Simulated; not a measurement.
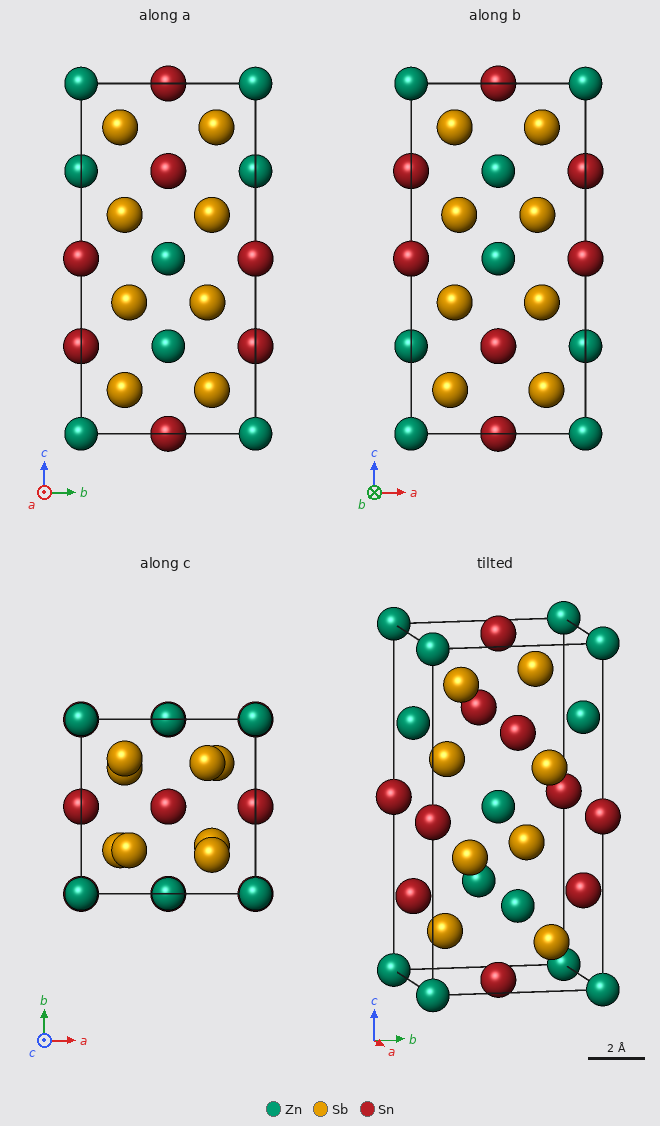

Shown here is a spheres-only view of the crystal, taken along the a axis, along the b axis, along the c axis and slightly off an axis. The frame is the conventional unit cell; atoms at its boundary are shown with their periodic copies.

Lattice parameters: a = 6.3118 Å, b = 6.3118 Å, c = 12.6733 Å, α = 90.000°, β = 90.000°, γ = 90.000°.

**Give the structure in the form of a CIF in P1 with every atom of the cell, with free fractional coordinates to two decimals.**

```cif
data_structure
_symmetry_space_group_name_H-M 'P 1'
_symmetry_Int_Tables_number 1
_cell_length_a 6.3118
_cell_length_b 6.3118
_cell_length_c 12.6733
_cell_angle_alpha 90.000
_cell_angle_beta 90.000
_cell_angle_gamma 90.000
_cell_volume 504.89
loop_
_atom_site_label
_atom_site_type_symbol
_atom_site_fract_x
_atom_site_fract_y
_atom_site_fract_z
_atom_site_occupancy
Zn1 Zn 0.00 0.00 0.00 1
Sb1 Sb 0.22 0.25 0.1250 1
Zn2 Zn 0.00 0.50 0.25 1
Sb2 Sb 0.25 0.72 0.3750 1
Sn1 Sn 0.50 0.50 0.00 1
Sb3 Sb 0.78 0.75 0.1250 1
Sn2 Sn 0.50 0.00 0.25 1
Sb4 Sb 0.75 0.28 0.3750 1
Zn3 Zn 0.50 0.50 0.50 1
Sb5 Sb 0.72 0.75 0.6250 1
Zn4 Zn 0.50 0.00 0.75 1
Sb6 Sb 0.75 0.22 0.8750 1
Sn3 Sn 0.00 0.00 0.50 1
Sb7 Sb 0.28 0.25 0.6250 1
Sn4 Sn 0.00 0.50 0.75 1
Sb8 Sb 0.25 0.78 0.8750 1
```

The cell started as a structure type filled with these elements by a generator (whether the compound takes this form wasn't checked). Earlier steps of the study may have refined or changed the cell and positions. A calculation with the program used it as input.
